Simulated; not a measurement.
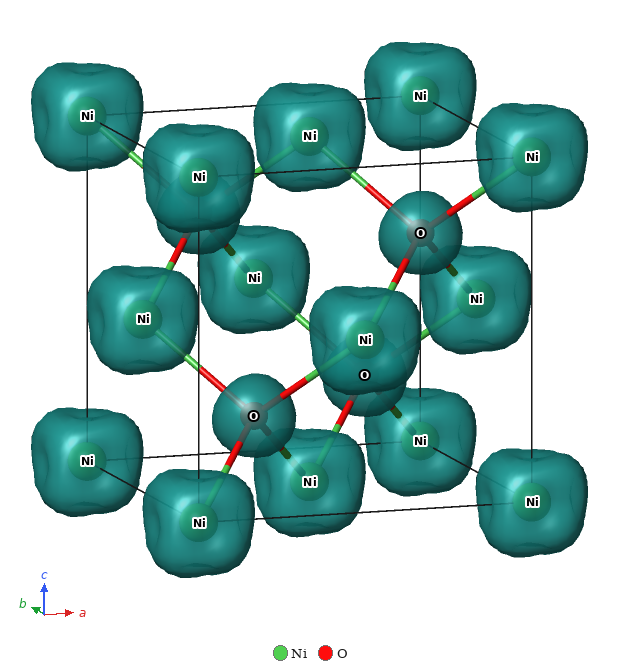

The picture shows: NiO. Isosurface of the spin density (up minus down) at +0.2 e/Å³ (teal), seen slightly off an axis. Sticks mark near contacts.

Space group F-43m; a generated structure, not necessarily the stable one; spin-polarised.

Theory: Kohn-Sham DFT of a periodic cell, HSEsol, built-in PAW.

The density is the valence pseudo-density of a PAW calculation; it isn't the true density close to the nuclei.

**Which atoms carry the moments, and with what signs?**

The largest spin moments sit on Ni: +1.7 μB (×4) in one cell of 8 atoms, with smaller moments on other sites: O (up to +0.35 μB): parallel main moments (a ferromagnetic arrangement) in this solution. The cell of the calculation (2 atoms) carries 2.0 μB of net spin moment.

Timing: a run of the HSEsol cell relaxation behind this (2 atoms in its input) took 99 s of wall time on 2 threads of Arm Neoverse V1, with a peak memory of 0.63 GiB. The host was shared with other jobs. The program was a development build.
